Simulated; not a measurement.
A series of calculations on Ti25O47

Part 1: Relaxation

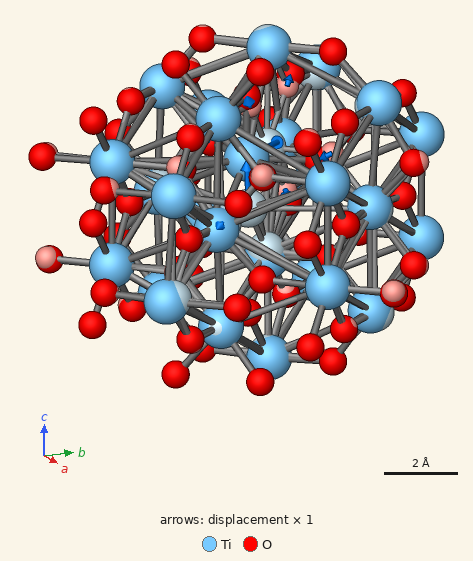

A relaxation of a defect cell of composition Ti$_{25}$O$_{47}$ (cell charge +1). The starting structure is drawn faded, the final one solid; blue arrows show the displacements, at their true length.

The picture is a ball-and-stick view of the atoms within 5.8 Å of the atom that moves most (axes of the cell of the calculation (origin shifted)), seen slightly off an axis.

Computed with DFT, PBEsol, PAW, plane waves. Settings: plane-wave cutoff 420 eV; k-point mesh 1 × 1 × 1; mesh shifted by (0.25, 0.25, 0.25); collinear spin; atoms relaxed in a fixed cell; force threshold 0.03 eV/Å; at most 80 steps.

Q: Atoms of which element are displaced furthest, and by how much?

A: Titanium: up to 1.42 Å, against 0.46 Å for oxygen.

Q: Describe the change and its energy.

A: The energy falls by 9.835 eV per cell of the calculation in 21 geometry steps. The largest force component goes from 6.9 to 0.016 eV/Å. A Ti atom moves most: 1.42 Å along +c. Largest moves by element: Ti 1.42 Å, O 0.46 Å. The cell doesn't change. Near-neighbour distances that change, for instance: Ti–Ti 1.957 → 3.403 Å, Ti–Ti 4.596 → 3.175 Å, O–Ti 1.885 → 3.217 Å, O–Ti 3.471 → 2.235 Å. New near contacts form, among them: O–Ti (2.74 → 2.10 Å), O–Ti (2.74 → 2.14 Å), O–Ti (2.75 → 2.06 Å), O–Ti (2.77 → 2.04 Å). Near contacts open, among them: O–Ti (1.88 → 3.22 Å), O–Ti (1.95 → 2.55 Å). Bond angles that change, for instance: Ti–Ti–Ti 130.7° → 80.1°, Ti–O–Ti 130.1° → 92.1°, Ti–O–Ti 131.5° → 94.6°. Cost: 44 s on 1 × NVIDIA GB200 with 8 threads of Arm Neoverse-V2, peak memory 2 GiB.

Limits of the set-up: the cell is charged, on a uniform background, and energies carry no finite-size correction.

Part 2: Relaxation

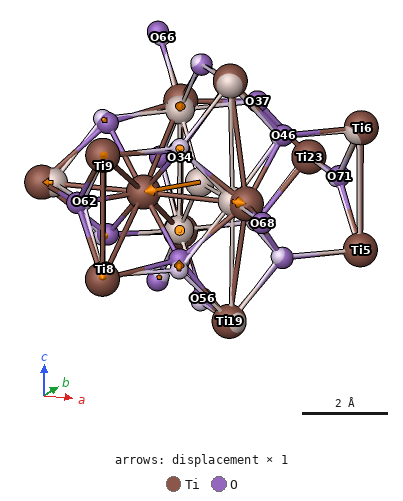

A relaxation of a defect cell of composition Ti₂₅O₄₇ (cell charge +3). The starting structure is drawn faded, the final one solid; orange arrows show the displacements, at their true length.

A ball-and-stick model of the atoms within 4.2 Å of the atom that moves most (axes of the cell of the calculation (origin shifted)), seen slightly off an axis.

Level of theory: DFT, PBEsol, PAW, plane waves. Set-up: plane-wave cutoff 420 eV; k-point mesh 1 × 1 × 1; mesh shifted by (0.25, 0.25, 0.25); collinear spin; atoms relaxed in a fixed cell; force threshold 0.03 eV/Å; at most 80 steps.

Q: Which element moves most?

A: Titanium: up to 1.60 Å, against 0.32 Å for oxygen.

Q: Describe the change and its energy.

A: The energy falls by 15.746 eV per cell of the calculation in 18 geometry steps. Largest force component: 7.6 eV/Å at the start, 0.014 eV/Å at the end. The largest move is that of a Ti atom, 1.60 Å along [−2 −3 0]. By element the largest moves are Ti 1.60 Å, O 0.32 Å. The cell doesn't change. Some distances before and after: O–Ti 3.336 → 1.872 Å, Ti–Ti 4.088 → 2.944 Å, Ti–Ti 4.038 → 2.940 Å, Ti–Ti 1.936 → 2.991 Å. New near contacts form, among them: O–Ti (2.74 → 1.98 Å), O–Ti (2.75 → 2.02 Å), O–Ti (2.76 → 2.01 Å), O–Ti (2.83 → 1.98 Å). Among the angles between lasting bonds that change: Ti–Ti–Ti 130.7° → 93.3°, Ti–Ti–Ti 130.7° → 93.7°, Ti–Ti–Ti 98.5° → 64.5°.

Limits of the set-up: the cell is charged, on a uniform background, and energies carry no finite-size correction.

Part 3: Defect

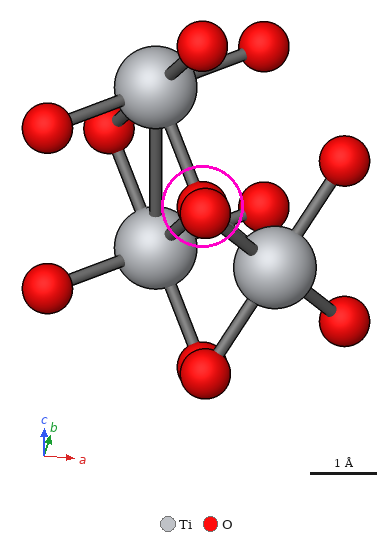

Perfect TiO₂. Style: ball-and-stick. Shown: the atoms within 3.3 Å of one point, from a free direction.

These are results of an electronic-structure code, DFT, PBEsol, PAW, plane waves, not measurements. Settings: plane-wave cutoff 420 eV; k-point mesh 1 × 1 × 1; mesh shifted by (0.25, 0.25, 0.25); collinear spin. Fermi-Dirac smearing of 0.01 eV. A uniform background neutralises the charged cell. The axes drawn are those of the host's conventional cell.

An oxygen atom is replaced by titanium at the ringed place, in charge state +3. The supercell has 72 sites, and the atoms are relaxed at the host's cell.

Predict the relaxed surroundings of the defect.

Answer. In the host the O atom has 3 Ti at 1.94 to 1.98 Å; the Ti atom ends with 5 O at 1.87 to 2.02 Å. Of the host's atoms, a titanium atom moves furthest from its site, by 0.39 Å. The Ti atom itself moves about 1.63 Å from where it was put, the exact value depending on how a shift of the host is counted. The cell's net moment is 1.00 μB.

The relaxed defect, seen from the same direction:

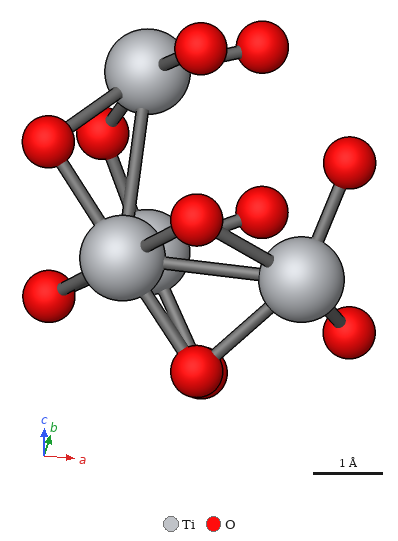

Limits of the set-up: the cell is charged, on a uniform background, and energies carry no finite-size correction.

Part 4: Defect

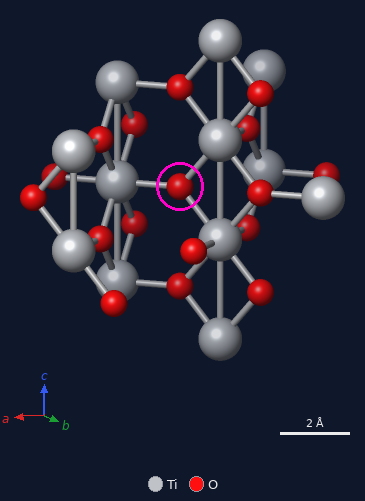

Perfect TiO2. A ball-and-stick model of the atoms within 4.6 Å of one point, in a slice 5.0 Å thick across the line of sight, seen from a free direction.

All numbers below come from an electronic-structure code, DFT, PBEsol, PAW, plane waves. Settings: plane-wave cutoff 420 eV; k-point mesh 1 × 1 × 1; mesh shifted by (0.25, 0.25, 0.25); no spin polarisation. Fermi-Dirac smearing of 0.01 eV. The axes drawn are those of the host's conventional cell.

An oxygen atom is replaced by titanium at the ringed place, in charge state 0. The supercell has 72 sites, and the atoms are relaxed at the host's cell.

Q: How do the neighbours respond?

A: In the host the O atom has 3 Ti at 1.94 to 1.98 Å; the Ti atom ends with 5 O at 1.86 to 2.15 Å. Of the host's atoms, a titanium atom moves furthest from its site, by 1.11 Å. The Ti atom itself moves about 1.42 Å from where it was put, the exact value depending on how a shift of the host is counted.

The relaxed defect, seen from the same direction:

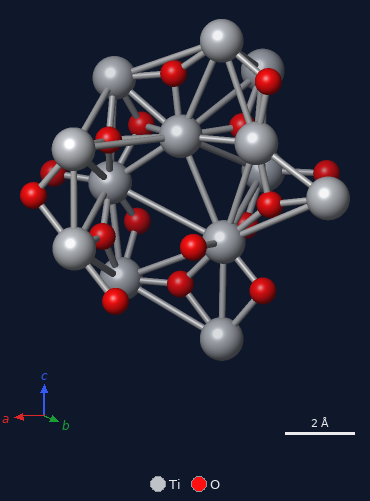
